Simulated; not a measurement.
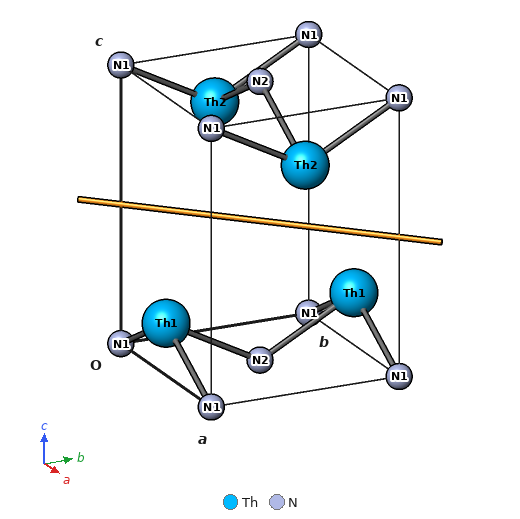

Crystal: ThN, the geometry relaxed at fixed volume with DFT PBE, scalar-relativistic, plane waves, PAW; the starting structure was generated, so it need not be a known form of this composition. The coloured rod is the axis of a symmetry operation of the crystal. The drawing is computed from the coordinates (standard cell, symmetry found to 0.002 Å).

a = 4.145 Å, b = 4.145 Å, c = 5.885 Å, α = 90.00°, β = 90.00°, γ = 90.00°.

| atom | x | y | z |
| --- | --- | --- | --- |
| Th1 | 0.5000 | 0.0000 | 0.1869 |
| Th2 | 0.0000 | 0.5000 | 0.8131 |
| N1 | 0.0000 | 0.0000 | 0.0000 |
| N2 | 0.5000 | 0.5000 | 0.0000 |

Take the operation x, y, z → y, x, −z+1.

### What kind of operation is it, and where does it lie?

It is a 2-fold rotation, about the line along [1 1 0] through (1/2, 1/2, 1/2).

### Onto which atom does it carry each atom (up to whole multiples of a, b and c)?

Th1 → Th2, Th2 → Th1, N1 → N1, N2 → N2.

A run of the PBE fixed-volume relaxation behind this (4 atoms in its input) needed 27 s on 2 threads of Arm Neoverse V1, with a peak memory of 0.44 GiB. The host was shared, and the program was a development build.
